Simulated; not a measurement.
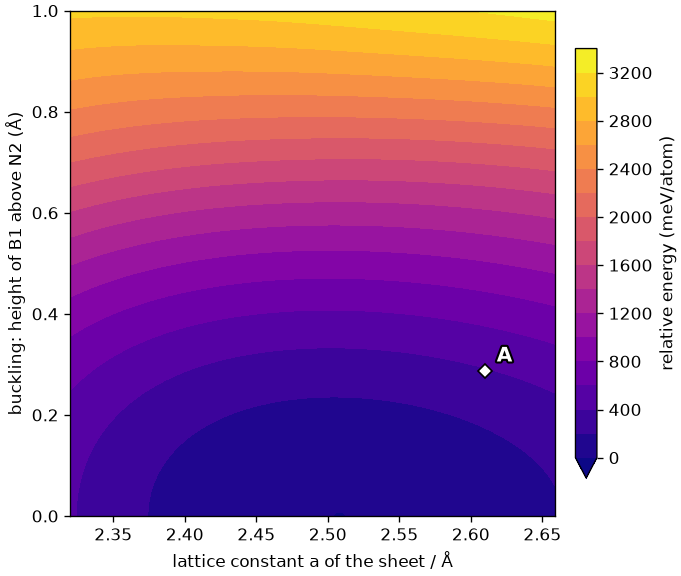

A two-dimensional sheet of BN of the honeycomb type (2 atoms in the cell). The lattice constant and the buckling of a sheet are varied, nothing relaxed. First axis: lattice constant a of the sheet (both vectors scaled alike). Second axis: buckling: height of B1 above N2. The scan uses an 8 × 8 grid. Points are written as (first, second). Energies are in meV/atom, from the lowest grid point. Computed with an electronic-structure code, DFT PBE+D3(BJ), scalar-relativistic, plane waves, PAW. Settings: cutoff 420 eV, k-mesh 12×12×1, gaussian smearing 0.02 eV, no spin polarisation.

Drawn: filled contours, the point A. Between grid points the surface is interpolated.

### Is A at rest? If not, where is it pushed?

A, at (2.610 Å, 0.286 Å), is not a stationary point. The computed force is 1600 meV/atom for each Å towards smaller values of the first coordinate and 2100 meV/atom for each Å towards smaller values of the second coordinate.

PAW datasets: the set soft_1.

Time and hardware: the run behind this (2 atoms in its input) took 4.2 min (wall time) on one thread of Arm Neoverse V2. Command: `dft run input.yaml --threads 1 --pin off --max-ram 3072MiB --backend cpu --events-out ev --progress --plain --runs-dir out`. The host was shared with other jobs. The program was a development build.
